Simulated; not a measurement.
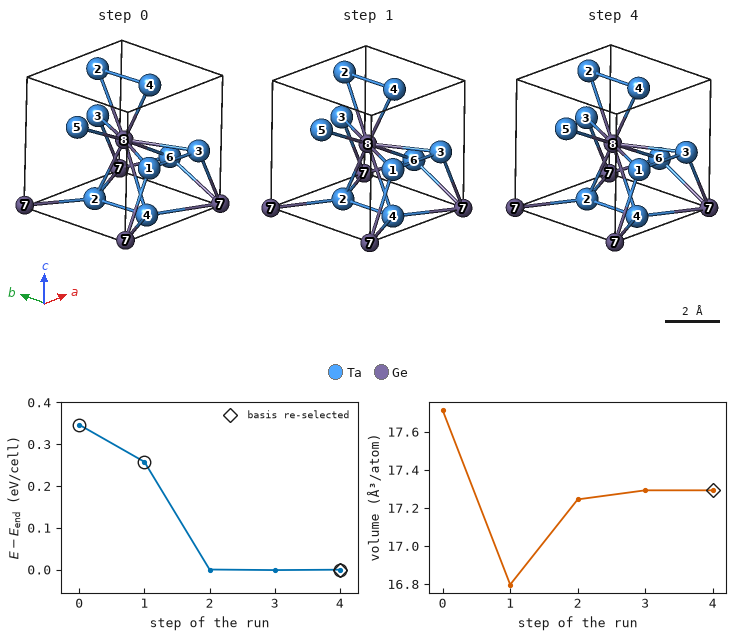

Frames of a relaxation of a crystal of Ta3Ge (a generated structure, set up in P1) (coarse preliminary run), marked on the history of the run. A ball-and-stick model of the cell of the calculation, seen from a free direction.

These are results of DFT PBE, scalar-relativistic, plane waves, PAW, not measurements. (plane-wave cutoff 420 eV; k-point mesh 4 × 4 × 4; occupations gaussian; smearing width 0.2 eV; no spin polarisation; cell and atoms relaxed; force threshold 0.025 eV/Å; at most 60 steps)

**What happens along the run?**

The energy falls by 0.347 eV per cell of the calculation in 3 accepted moves (4 points after the start). The largest force component goes from 0.87 to 0.0027 eV/Å. Pressure: −3.08 GPa at the start and −0.01 GPa at the end. At 1 point the geometry stayed and the basis and grid were re-selected for the new cell (energy shift of 0.9 meV per cell of the calculation at most each time). The atom that moves furthest relative to the cell is Ta6 (0.13 Å along [1 1 0]). Largest moves by element: Ta 0.13 Å, Ge 0.09 Å. Cell: a 5.205 → 5.172 Å (−0.6 %), b 5.220 → 5.172 Å (−0.9 %), c 5.218 → 5.172 Å (−0.9 %), α 89.8° → 90.0°, β 88.2° → 90.0°. Volume −2.4 %. Some distances before and after: Ta1–Ta6 3.417 → 3.168 Å, Ta6–Ge8 3.129 → 2.892 Å, Ta6–Ge8 (another image) 2.721 → 2.891 Å, Ta3–Ge7 3.059 → 2.891 Å. Bond angles that change, for instance: Ta6–Ta5–Ta6 172.0° → 180.0°, Ge7–Ta2–Ge8 94.0° → 101.6°, Ta6–Ta5–Ge8 69.4° → 63.4°. The space group (tolerance 0.01 Å) goes from P1 (No. 1) to Pm-3n (No. 223). The run took 2.8 min on 1 thread of Arm Neoverse V2, with other jobs on the host, peak memory 0.52 GiB. Energy changes below include the shifts from bases selected anew. From step 0 to 1: Ta1 moves most (0.19 Å), volume −5.2 %, energy −88.7 meV per cell of the calculation. From step 1 to 4: Ta3 moves most (0.10 Å), volume +2.9 %, energy −0.258 eV per cell of the calculation.

```json
{"step": "0", "E − E(0), meV/atom": "0.00", "largest force component, eV/Å": "0.8654", "pressure, GPa": "-3.08", "volume, Å³/atom": "17.713", "note": ""}
{"step": "1", "E − E(0), meV/atom": "-11.09", "largest force component, eV/Å": "0.8144", "pressure, GPa": "6.52", "volume, Å³/atom": "16.798", "note": ""}
{"step": "2", "E − E(0), meV/atom": "-43.29", "largest force component, eV/Å": "0.0424", "pressure, GPa": "0.52", "volume, Å³/atom": "17.245", "note": ""}
{"step": "3", "E − E(0), meV/atom": "-43.45", "largest force component, eV/Å": "0.0026", "pressure, GPa": "0.00", "volume, Å³/atom": "17.293", "note": ""}
{"step": "4", "E − E(0), meV/atom": "-43.34", "largest force component, eV/Å": "0.0027", "pressure, GPa": "-0.01", "volume, Å³/atom": "17.293", "note": "same geometry, new basis"}
```
